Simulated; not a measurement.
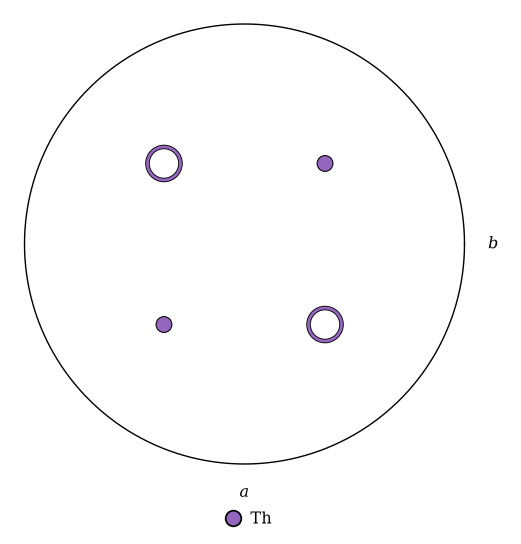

Directions from one sulfur atom at (1/4, 3/4, 3/4) to its bonded neighbours, in stereographic projection down c (filled: above the plane of the page or in it, open: below). Crystal: ThS₂, the input geometry of an electronic-structure calculation (not necessarily at equilibrium); the starting structure was generated, so it need not be a known form of this composition. The drawing is computed from the coordinates (standard cell, symmetry found to 0.002 Å).

Neighbours are counted up to 3.70 Å for Th.

```cif
data_structure
_symmetry_space_group_name_H-M 'P 1'
_symmetry_Int_Tables_number 1
_cell_length_a 6.6757
_cell_length_b 6.6757
_cell_length_c 6.6757
_cell_angle_alpha 90.000
_cell_angle_beta 90.000
_cell_angle_gamma 90.000
_cell_volume 297.50
loop_
_atom_site_label
_atom_site_type_symbol
_atom_site_fract_x
_atom_site_fract_y
_atom_site_fract_z
_atom_site_occupancy
Th1 Th 0.00000 0.00000 0.00000 1
S1 S 0.25000 0.75000 0.75000 1
S2 S 0.25000 0.25000 0.75000 1
Th2 Th 0.00000 0.50000 0.50000 1
S3 S 0.25000 0.25000 0.25000 1
S4 S 0.25000 0.75000 0.25000 1
Th3 Th 0.50000 0.00000 0.50000 1
S5 S 0.75000 0.75000 0.25000 1
S6 S 0.75000 0.25000 0.25000 1
Th4 Th 0.50000 0.50000 0.00000 1
S7 S 0.75000 0.25000 0.75000 1
S8 S 0.75000 0.75000 0.75000 1
```

Q: How many neighbours are there, and at what angles?

A: 4: 4 Th at 2.89 Å. Angles between bonds: 109° (6×).

Q: What is the site's symmetry in the crystal?

A: Point group -43m (Td), order 24: three −4 axes, four threefold axes, six mirror planes. In No. 225, Fm-3m this is Wyckoff position 8c.

A run of the PBE single point behind this (3 atoms in its input) took 8.1 s on 2 threads of Intel Xeon 6975P-C (Granite Rapids), with a peak memory of 0.44 GiB. Command: `dft run input.yaml --threads 2 --pin off --max-ram 3072MiB --backend cpu --events-out ev --progress --plain --runs-dir out`. The host was shared, and the program was a development build.
